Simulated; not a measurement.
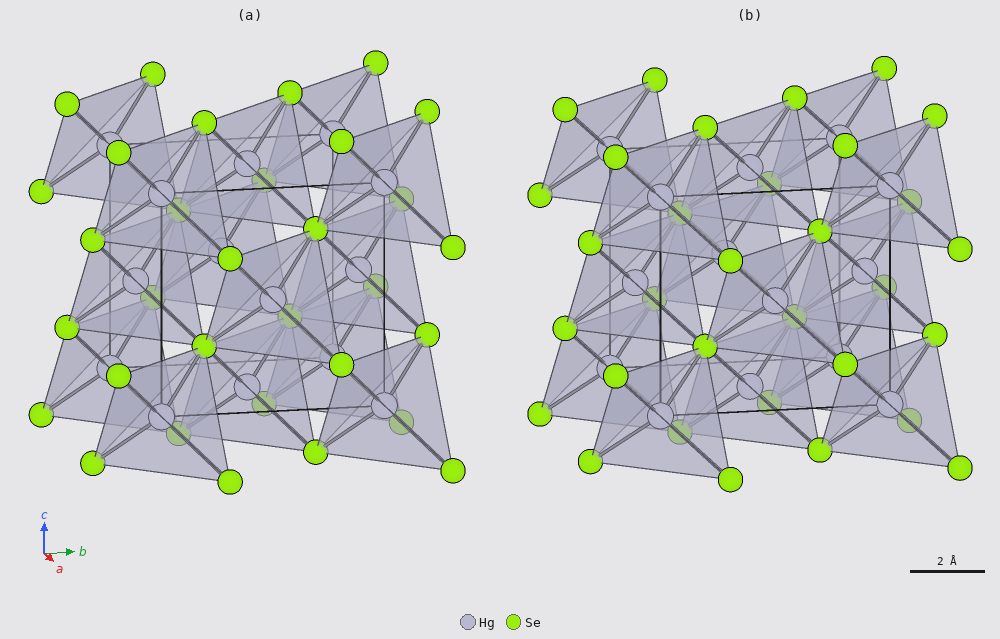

Left: solid HgSe (built on the zincblende type) at its r2SCAN-relaxed geometry. Right: the same structure after one change, at the same scale. Style: polyhedral. Shown: the conventional cell (4 times the calculation's cell), slightly off an axis. Lengths and directions refer to the drawn axes.

These are results of an electronic-structure code, DFT, r2SCAN, plane waves, PAW, not measurements. Set-up: plane-wave cutoff 500 eV; k-point mesh 8 × 8 × 8; occupations fermi dirac; smearing width 0.02 eV; no spin polarisation.

### What distinguishes the right structure from the left one?

The cell is strained by +3.0 % along b and −2.0 % across it (volume −1.1 %). The atoms and the free axis were relaxed with r2SCAN under that strain, and this is a single point on that geometry.

### And its effect?

Some distances before and after: Hg–Se 2.678 → 2.670 Å. The space group (tolerance 0.01 Å) goes from F-43m (No. 216) to I-4m2 (No. 119). The energy rises by 2.6 meV per atom. Pressure: 0.0 GPa before, 0.5 GPa after. The principal stresses (compression positive) are 0.0 GPa along b and 0.7 GPa across it. All forces vanish by symmetry.

Of two timed runs behind this (r2SCAN single point; inputs of 2 atoms), the shorter took 11 s of wall time and the longer 20 s, on 2 threads of Arm Neoverse N1. Launch command: `dft run input.yaml --threads 2 --pin off --max-ram 2211MiB --backend cpu --events-out ev --progress --plain --runs-dir out`. The hosts were shared with other jobs. The program was a development build.
